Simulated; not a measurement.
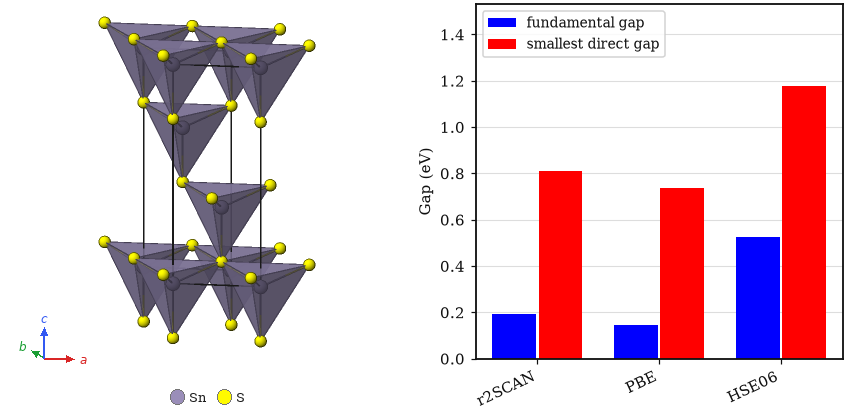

Gaps of SnS, space group R3m (No. 160), 2 atoms in the cell, zincblende type, epitaxial (111) strain −0.3%, at several levels of theory on one cell (plane waves and PAW; edges over the mesh and the special points).

Q: How does the gap depend on the level, and does its kind change?

A: In rising order: PBE 0.15 eV, r2SCAN 0.19 eV and HSE06 0.52 eV. It is indirect at every level.

Timing: 3 timed runs behind this (inputs of 2 atoms) took 2 to 69 s of wall time each, on 4 threads (processor not recorded). The program was a development build.
